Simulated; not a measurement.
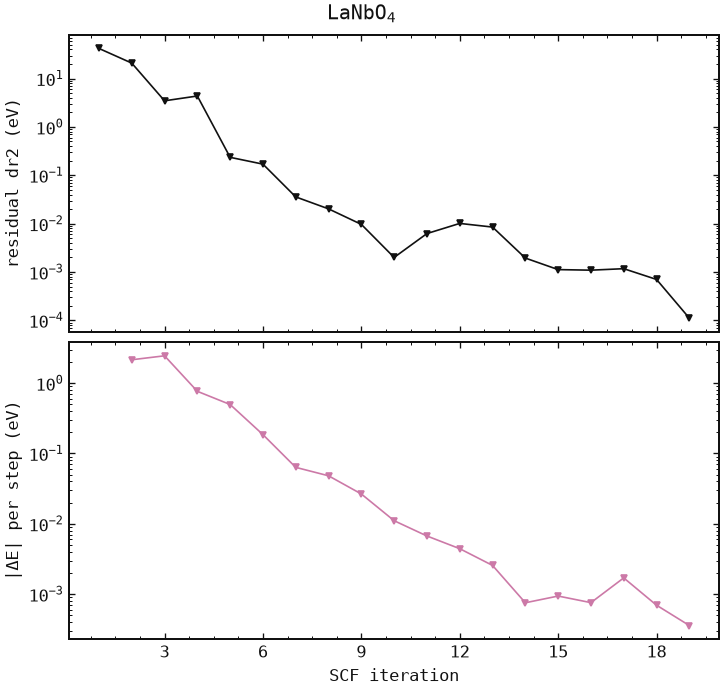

The plot shows the SCF iterations of a calculation: density residual dr2, step-to-step change of the Harris–Foulkes energy. dr2 is the charge part; the magnetisation has a residual of its own.

LaNbO4 (defect cell, 24 atoms in the cell, total charge +1), run with an electronic-structure code.

```
crystal:
  lattice:
    - [2.7342518706, -2.7342518706, -5.8767338648]
    - [2.7342518706, -2.7342518706, 5.8767338648]
    - [-5.4685037412, -5.4685037412, 0.0]
  atoms:
    - { symbol: Nb, position: [0.5, 0.0, 0.25] }
    - { symbol: Nb, position: [0.0, 0.5, 0.75] }
    - { symbol: Nb, position: [0.0, 0.0, 0.5] }
    - { symbol: Nb, position: [0.5, 0.5, 1.0] }
    - { symbol: La, position: [1.0, 0.5, 0.25] }
    - { symbol: La, position: [0.5, 1.0, 0.75] }
    - { symbol: La, position: [0.5, 0.5, 0.5] }
    - { symbol: La, position: [0.0, 0.0, 1.0] }
    - { symbol: O, position: [0.6158250944, 0.2849801916, 0.2927792096], spin: 0.062 }
    - { symbol: O, position: [0.1158250944, 0.7849801916, 0.7927792096], spin: 0.062 }
    - { symbol: O, position: [0.2150198084, 0.8841749056, 0.2072207904], spin: 0.062 }
    - { symbol: O, position: [0.7150198084, 0.3841749056, 0.7072207904], spin: 0.062 }
    - { symbol: O, position: [0.958201661, 0.1273567582, 0.299597357], spin: 0.062 }
    - { symbol: O, position: [0.458201661, 0.6273567582, 0.799597357], spin: 0.062 }
    - { symbol: O, position: [0.3726432418, 0.541798339, 0.200402643], spin: 0.062 }
    - { symbol: O, position: [0.8726432418, 0.041798339, 0.700402643], spin: 0.062 }
    - { symbol: O, position: [0.8841749056, 0.7150198084, 0.4572207904], spin: 0.062 }
    - { symbol: O, position: [0.3841749056, 0.2150198084, 0.9572207904], spin: 0.062 }
    - { symbol: O, position: [0.7849801916, 0.6158250944, 0.0427792096], spin: 0.062 }
    - { symbol: O, position: [0.2849801916, 0.1158250944, 0.5427792096], spin: 0.062 }
    - { symbol: O, position: [0.541798339, 0.8726432418, 0.450402643], spin: 0.062 }
    - { symbol: O, position: [0.041798339, 0.3726432418, 0.950402643], spin: 0.062 }
    - { symbol: O, position: [0.6273567582, 0.958201661, 0.049597357], spin: 0.062 }
    - { symbol: O, position: [0.1273567582, 0.458201661, 0.549597357], spin: 0.062 }
  host:
    lattice:
      - [-2.7342518706, 2.7342518706, 5.8767338648]
      - [2.7342518706, -2.7342518706, 5.8767338648]
      - [2.7342518706, 2.7342518706, -5.8767338648]
    atoms:
      - { symbol: Nb, position: [0.25, 0.75, 0.5] }
      - { symbol: Nb, position: [0.5, 0.5, 0.0] }
      - { symbol: La, position: [0.75, 0.25, 0.5] }
      - { symbol: La, position: [0.0, 0.0, 0.0] }
      - { symbol: O, position: [0.0913956959, 0.992200982, 0.4144415807] }
      - { symbol: O, position: [0.5777594012, 0.6769541152, 0.5855584193] }
      - { symbol: O, position: [0.742200982, 0.8277594012, 0.400805286] }
      - { symbol: O, position: [0.4269541152, 0.3413956959, 0.599194714] }
      - { symbol: O, position: [0.6586043041, 0.257799018, 0.0855584193] }
      - { symbol: O, position: [0.1722405988, 0.5730458848, 0.9144415807] }
      - { symbol: O, position: [0.007799018, 0.4222405988, 0.099194714] }
      - { symbol: O, position: [0.3230458848, 0.9086043041, 0.900805286] }
total_charge: 1
basis:
  xc_grid: 2
kpoints:
  mp_grid: { grid: [2, 2, 2], shift: [0.0, 0.0, 0.0] }
hamiltonian:
  xc: pbe
  hubbard: { sites: [{ species: O, l: p, u_eff: 5.5 }] }
  pseudopotentials: { kind: nc }
scf:
  occupations: { method: gaussian, width: 0.02 }
  lower_state_search: "off"
output:
  forces: true
  eigenvalues: true
magnetization:
  spin_polarized: true
```

Command:
```bash
dft run input.yaml --threads 8 --pin off --max-ram 14336MiB --backend cpu --events-out ev --progress --plain --runs-dir out
```

Was self-consistency reached?

Answer. It was still iterating, at step 19, when the time limit ended it. The residual is still falling at the last step (down to 1.1 × 10⁻⁴). The program keeps the magnetisation out of the quasi-Newton mixer until iteration 15 and then restarts the mixer with it. From the first spectrum the program read the system as a metal and chose the Kerker preconditioner.

What is the residual at the start and at the end?

Answer. It starts near 40 and ends near 10⁻⁴ eV.

Time and hardware: the run behind this (24 atoms in its input) was stopped at its time limit after 46 s of wall time on 8 threads of Arm Neoverse V2, with a peak memory of 9.9 GiB. The machine was shared with other jobs. The program was a development build.
